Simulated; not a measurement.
The calculation's input:

```
crystal:
  lattice:
    - [0.0, 3.2795130145, 3.2795130145]
    - [3.2795130145, 0.0, 3.2795130145]
    - [3.2795130145, 3.2795130145, 0.0]
  atoms:
    - { symbol: In, position: [0.0, 0.0, 0.0] }
    - { symbol: Sb, position: [0.25, 0.25, 0.25] }
kpoints:
  mp_grid: { grid: [4, 4, 4] }
hamiltonian:
  xc: hse06
scf:
  occupations: { method: fermi_dirac, width: 0.02 }
  n_extra_bands: 4
output:
  forces: true
  stress: true
  eigenvalues: true
  write_density: true
  write_potential: true
  elf: true
  volumetric_format: npy
```

Run with:

```sh
dft run input.yaml --threads 4 --pin off --max-ram 3686MiB --backend cpu --events-out ev --progress --plain --runs-dir out
```

Below, planes, directions and counts refer to the conventional cell (a = 6.56 Å, b = 6.56 Å, c = 6.56 Å, α = 90.00°, β = 90.00°, γ = 90.00°).

Space group F-43m; started from the zincblende prototype, which need not be the ambient phase.

Computed with an electronic-structure code, DFT, HSE06, plane waves, PAW.

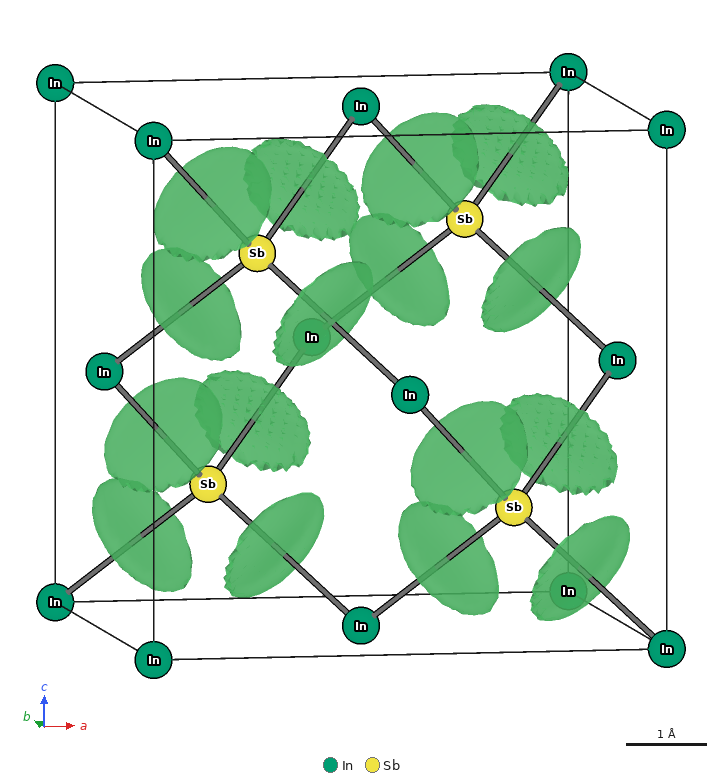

InSb. Isosurface of the ELF at 0.65 (green), seen slightly off an axis. Only the valence region is drawn (cores and ρ < 0.01 e/Å³ removed). Sticks mark near contacts.

In a PAW calculation such maps are meaningful between the atoms, not at the nuclei.

What do the ELF domains correspond to?

The ELF exceeds this value in 16 regions between bonded In–Sb atoms (shared pairs), counted in one cell of 8 atoms. Any copies at cell faces, edges or corners count once.

Values along some short contacts:
In–Sb (2.84 Å): the ELF peaks at about 0.70 between the atoms.

Cost: the HSE06 single point behind this (2 atoms in its input) took 6.7 s of wall time on 4 threads of Arm Neoverse V2. The host was shared with other jobs. The program was a development build.
